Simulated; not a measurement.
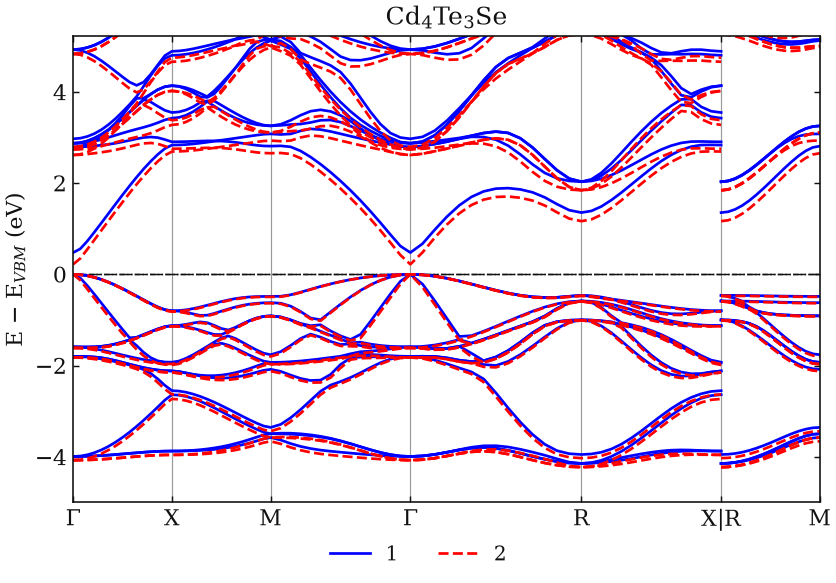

Band structures of Cd₄Te₃Se, space group P-43m (No. 215), 8 atoms in the cell, by two methods on the same cell. Each is counted from its own valence-band top.

**Which curve is which? The methods: PBE, LDA.**

1 is PBE; 2 is LDA. PBE gives a gap of 0.48 eV along the path and LDA gives a gap of 0.22 eV along the path.

Settings. PBE: DFT PBE, scalar-relativistic, plane waves, PAW, no spin polarisation, 6×6×6 k mesh, 420 eV cutoff. LDA: DFT LDA, scalar-relativistic, plane waves, PAW, no spin polarisation, 6×6×6 k mesh, 420 eV cutoff.

The structure is an invented one, so it need not be a known or stable phase. Spin-orbit coupling is left out, which matters for Te.

Run times: of two timed runs behind this (inputs of 8 atoms), the shorter took 38 s of wall time and the longer 39 s, on 4 threads of Intel Xeon 6975P-C (Granite Rapids). The hosts were shared, and the program was a development build.
